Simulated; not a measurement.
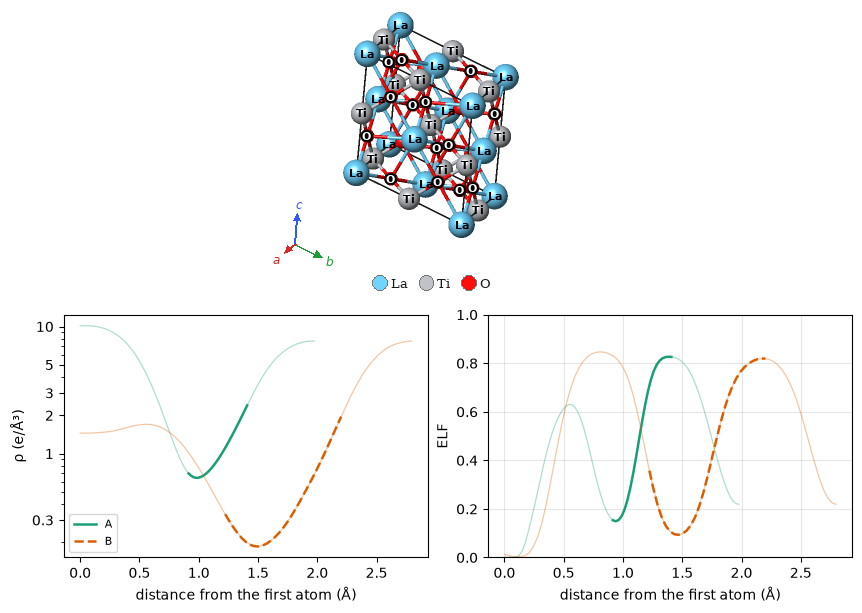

The picture shows: LaTiO₃. Valence pseudo-density and ELF along straight lines between neighbouring atoms. Thin, pale parts lie inside the atomic spheres. The structure is drawn too.

Space group Pm-3m; a generated structure, not necessarily the stable one; built by placing these elements on a known structure type; computed without spin polarisation.

The calculation used an electronic-structure code, DFT PBE, scalar-relativistic, plane waves, PAW.

The density is the valence pseudo-density of a PAW calculation; it isn't the true density close to the nuclei.

Which curve belongs to which contact (La–O and Ti–O)? The first atom named is at distance zero.

Answer. Curve A: Ti–O (1.98 Å): ρ at the midpoint is about 0.64 e/Å³; the ELF peaks at about 0.85 in the valence shell of O, 0.6 Å from its nucleus, and is about 0.15 at the midpoint; no shared electron pair shows on this line. Curve B: La–O (2.80 Å): ρ is about 0.2 e/Å³ halfway; the ELF is about 0.10 at the midpoint (no shared electron pair shows on this line).

Cost: the PBE single point behind this (20 atoms in its input) took 2.6 s on 8 threads of Arm Neoverse V2, with a peak memory of 1.1 GiB. Launch command: `dft run input.yaml --threads 8 --pin off --max-ram 14336MiB --backend cpu --events-out ev --progress --plain --runs-dir out`. The host was shared, so the time is rough. The program was a development build.
